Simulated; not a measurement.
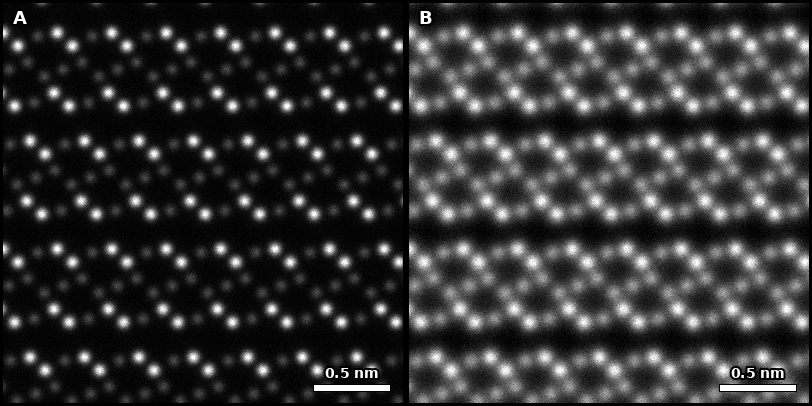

Two simulated images of the same area of Ti$_{5}$Te$_{4}$ (I4/m, No. 87) along [111], with a probe of 0.62 Å. One is incoherent Z contrast (Z^1.6 per atom), the other the projected potential of neutral atoms blurred by the probe (iDPC-like, thin sample). Brightness is counted from the darkest point of the image. Shot noise was added. Structure used: the end point of a relaxation with the program, DFT, PAW plane waves, r2scan; the starting structure was generated, so it need not be a known form of this composition.

**Which panel is which, and how can one tell?**

A is the Z-contrast image and B the potential image. The columns of 1 Ti per repeat reach about 26 % of the brightest peak (1 Te) in A but about 61 % in B, mainly since the potential grows much more slowly with atomic number.

Cost: the run behind this (9 atoms in its input) took 3 min (wall time) on 2 threads of Arm Neoverse V1. The host was shared with other jobs. The program was a development build.
